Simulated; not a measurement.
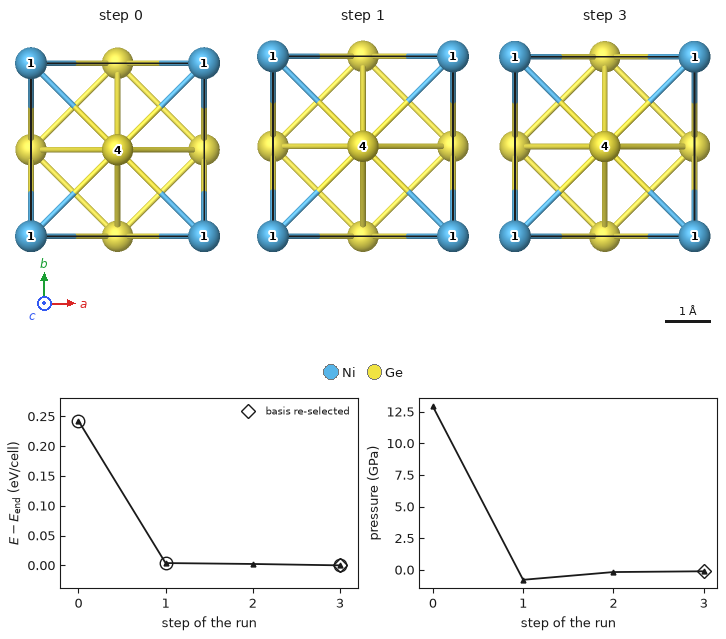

Frames of a relaxation of crystalline NiGe$_{3}$ (a generated structure, set up in Pm-3m) (coarse preliminary run), marked on the history of the run. Style: ball-and-stick. Shown: the cell of the calculation, along the c axis.

Theory: DFT PBE, scalar-relativistic, plane waves, PAW. Settings: plane-wave cutoff 420 eV; k-point mesh 4 × 4 × 4; occupations gaussian; smearing width 0.1 eV; collinear spin; cell and atoms relaxed; force threshold 0.04 eV/Å; at most 70 steps.

> Describe the path.

The energy falls by 0.242 eV per cell of the calculation in 2 accepted moves (3 points after the start). All forces vanish by symmetry, so only the cell relaxes. The pressure goes from 12.92 to −0.11 GPa. The SCF was repeated once at an unchanged geometry on a basis and grid sized afresh for the cell, which shifted the energy by 2.3 meV per cell of the calculation at most. The atoms keep their places relative to the cell (all moves are under 0.005 Å). The volume changes by +11.6 %, with a = b = c 3.882 → 4.026 Å (+3.7 %). Among the contacts that change: Ge–Ni 2.745 → 2.847 Å, Ge–Ge 2.745 → 2.847 Å. The space group stays Pm-3m (No. 221). Cost: 17 s on 1 thread of Arm Neoverse V1, on a shared host, peak memory 0.35 GiB. Energy changes below include the shifts from bases selected anew. From step 0 to 1: volume +12.4 %, energy −0.239 eV per cell of the calculation. From step 1 to 3: volume −0.7 %, energy −3.8 meV per cell of the calculation.

```
step  E − E(0), meV/atom  pressure, GPa  volume, Å³/atom                      note
   0                0.00          12.92           14.622                          
   1              -59.64          -0.79           16.434                          
   2              -60.02          -0.17           16.318                          
   3              -60.60          -0.11           16.318  same geometry, new basis
```

Limits of the set-up: the k-point mesh may be coarse for a cell with partly filled bands.
